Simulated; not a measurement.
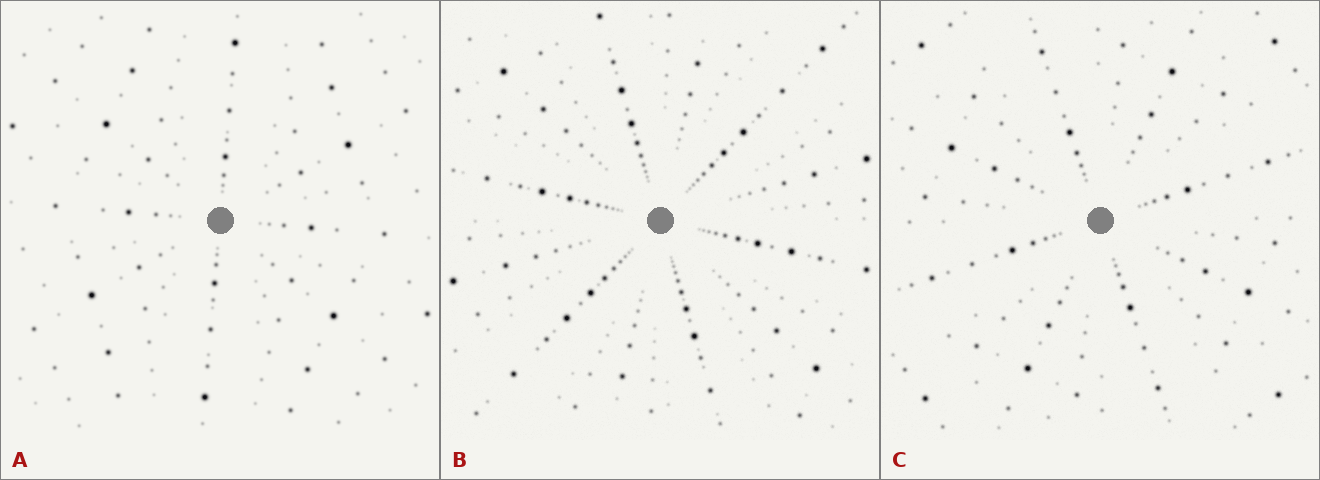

Simulated back-reflection Laue patterns (white X-rays, 0.45 to 2.2 Å, flat plate covering ±45° about the beam, kinematic intensities, seen from the source). Crystal: Ba, space group Fm-3m (No. 225), a = 5.989 Å. Structure: coordinates from a relaxation with DFT, LDA (PW92), plane waves (420 eV) with PAW, scalar-relativistic; the starting structure was generated, so it need not be a known form of this composition.

```cif
data_structure
_symmetry_space_group_name_H-M 'Fm-3m'
_symmetry_Int_Tables_number 225
_cell_length_a 5.9887
_cell_length_b 5.9887
_cell_length_c 5.9887
_cell_angle_alpha 90.000
_cell_angle_beta 90.000
_cell_angle_gamma 90.000
_cell_volume 214.78
loop_
_atom_site_label
_atom_site_type_symbol
_atom_site_symmetry_multiplicity
_atom_site_Wyckoff_symbol
_atom_site_fract_x
_atom_site_fract_y
_atom_site_fract_z
_atom_site_occupancy
Ba1 Ba 4 a 0.00000 0.00000 0.00000 1
```

### The directions [001], [110], [111] point towards the source, in some order. Which is which?

A: [110], symmetry 2mm (a twofold axis with two mirror lines). B: [111], symmetry 3m (a threefold axis with three mirror lines). C: [001], symmetry 4mm (a fourfold axis with mirror lines). The Laue class is m-3m.

The run behind this took 3.6 s of wall time on 2 threads (processor not recorded). The program was a development build.
